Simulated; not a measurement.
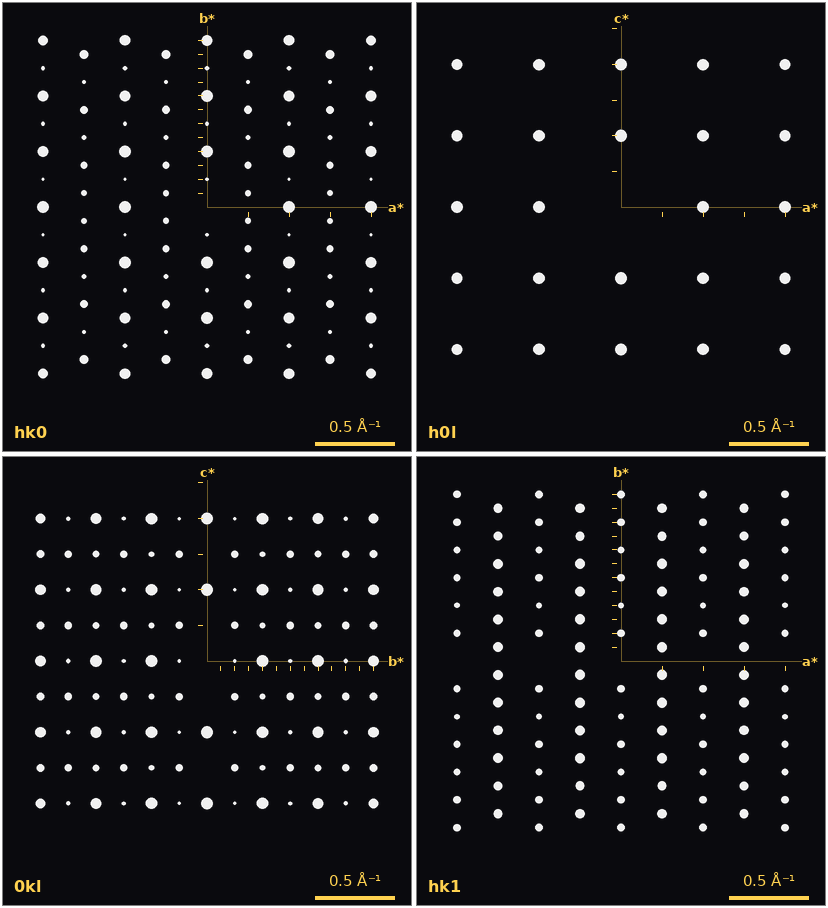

Simulated precession-type sections (neutrons; kinematic intensities, B = 0.5 Å²). The ticks mark integer indices of the conventional cell.

Read the reciprocal cell and give the direct cell.

Answer. a* = 0.261, b* = 0.088, c* = 0.226 Å⁻¹; the cell is orthorhombic with a = 3.84 Å, b = 11.33 Å, c = 4.42 Å.

List the systematic absences.

Answer. Reflections are present only under these conditions. hkl: h + k = 2n; hk0: h + k = 2n; h0l: h = 2n, l = 2n; 0kl: k = 2n; h00: h = 2n; 0k0: k = 2n; 00l: l = 2n. The lattice is C-centred (C).

Which space groups fit?

Answer. The intensities have Laue symmetry mmm (the hk0 layer shows 2mm, hk1 shows 2mm). With these conditions the candidates are Cmc2_1 (No. 36), C2cm (No. 40), Cmcm (No. 63) (symbols for these axes; some are non-standard settings). Diffraction geometry alone does not choose among them; the structure has Cmcm. The compound is ThP. Structure: the geometry relaxed at fixed volume with DFT PBE, scalar-relativistic, plane waves, PAW; the starting structure was generated, so it need not be a known form of this composition.

Cost: the PBE fixed-volume relaxation behind this (4 atoms in its input) needed 94 s (wall time) on 2 threads (processor not recorded). The program was a development build.
